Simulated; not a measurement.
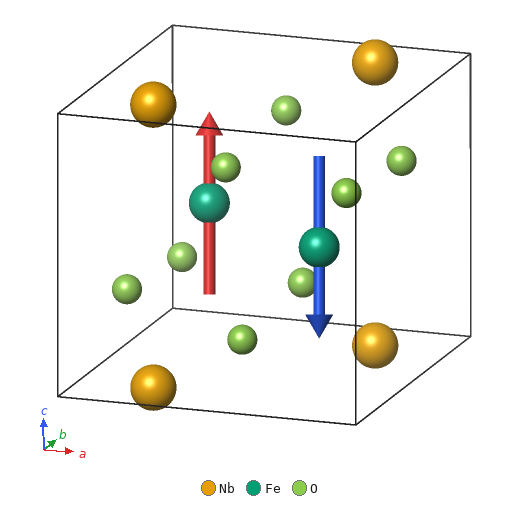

Figure: spheres-only view slightly off an axis. The simulation cell is drawn as a box. Arrows are the site magnetic moments above 0.25 μB (those induced on non-metal atoms are left out); longer means larger, and red and blue are up and down (without spin-orbit coupling the axis itself is arbitrary).

This is the lowest state found for NbFeO4. Theory: DFT, PAW plane waves, PBE+U. Numerical settings: plane-wave cutoff 420 eV, k-point mesh 4×3×4, Fermi-Dirac smearing of 0.1 eV, U_eff = 4.49 eV on Fe d, collinear spins.

Q: How are the moments ordered?

A: Antiferromagnetic (within this cell). Site moments: 1 Fe +3.9 μB and 1 Fe −3.9 μB. The net spin moment of the whole cell is 0.0 μB.

Starting structure: a known structure type with the cell strained and the atoms shaken on purpose. The picture shows the end point of a geometry optimisation with DFT, PAW plane waves, PBE+U.

The run behind this (12 atoms in its input) took 7 min (wall time) on 2 threads (processor not recorded). Command: `dft run input.yaml --threads 2 --pin off --max-ram 4096MiB --backend cpu --events-out ev --progress --plain --runs-dir out`. The program was a development build.
